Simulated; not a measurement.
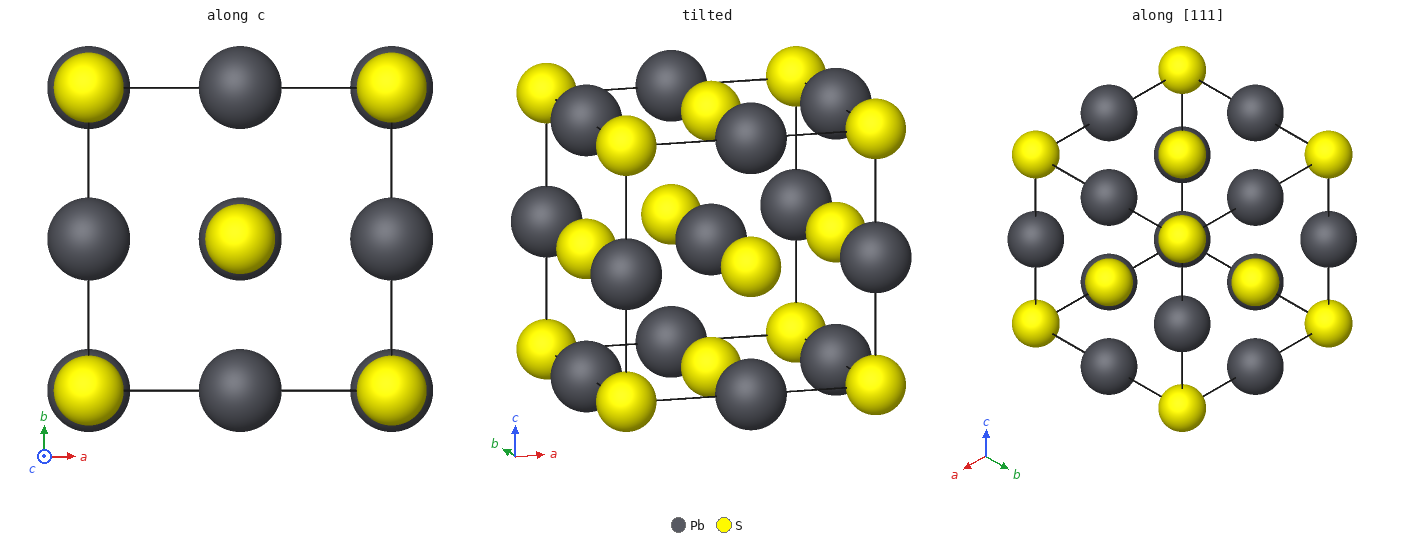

Structure drawing (spheres-only), viewed along the c axis, slightly off an axis and along [111]. The parallelepiped is the drawn cell (a repeat of the simulation cell).

Cell: a = 5.757 Å, b = 5.757 Å, c = 5.758 Å, α = 90.00°, β = 90.00°, γ = 90.00°.

What composition does the cell have?

PbS. The cell holds 4 Pb, 4 S, counting shared atoms by their share.

What is the undistorted parent?

Strictly the space group is P4/nmm (No. 129, within 0.01 Å). It is a distorted form of a face-centred cubic structure, space group Fm-3m (No. 225) within 0.25 Å: rock salt (NaCl type).

Provenance: a structure based on an entry of the Crystallography Open Database. The cell was then strained or its atoms displaced on purpose. It was relaxed at fixed volume with DFT PBE, scalar-relativistic, plane waves, PAW.

At this level of theory the cell isn't at rest (compressed, at 9 GPa), so its distances can differ from those at equilibrium, the more so the softer the solid.

The PBE fixed-volume relaxation behind this (4 atoms in its input) needed 20 s of wall time on one thread of Intel Xeon 6975P-C (Granite Rapids), with a peak memory of 0.46 GiB. The host was shared with other jobs. The program was a development build.
